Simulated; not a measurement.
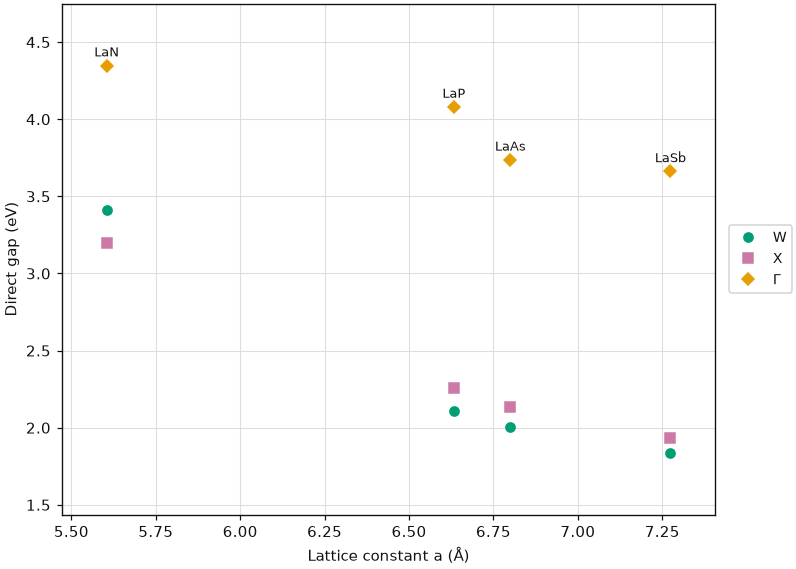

Direct gap at each named k point, for four zincblende crystals against the lattice constant, each in a cell relaxed with r2SCAN. All by the program with HSE06, without spin-orbit coupling, no moments; potentials: built-in PAW set.

**How does the value at Γ change from N to Sb?**

LaN 4.35, LaP 4.08, LaAs 3.74 and LaSb 3.66 eV: it falls by 0.69 eV overall, and LaAs and LaSb lie too close to rank.

| compound | a (Å) | k mesh | W (eV) | X (eV) | Γ (eV) | smallest gap found (eV) |
| --- | --- | --- | --- | --- | --- | --- |
| LaN | 5.605 | 6×6×6 | 3.41 | 3.20 | 4.35 | 2.17 |
| LaP | 6.633 | 4×4×4 | 2.11 | 2.26 | 4.08 | 2.11 |
| LaAs | 6.800 | 4×4×4 | 2.01 | 2.13 | 3.74 | 2.01 |
| LaSb | 7.274 | 4×4×4 | 1.84 | 1.93 | 3.66 | 1.84 |

The k mesh is thin for exact exchange. The PAW data sets were made with another functional. Spin-orbit coupling is left out, which matters for La, Sb and As. The usual form of LaN is rocksalt. The usual form of LaP is rocksalt. The usual form of LaAs is rocksalt. The usual form of LaSb is rocksalt. In LaN the smallest gap is indirect or lies off these points.

Run times: 4 timed runs behind this (HSE06 single point; inputs of 2 atoms) needed 22 to 77 s of wall time each, on 2 to 4 threads of AMD EPYC (Zen 3) or Arm Neoverse V1. Launch command of the longest: `dft run input.yaml --threads 2 --pin off --max-ram 2211MiB --backend cpu --events-out ev --progress --plain --runs-dir out`. The hosts were shared, and the program was a development build.
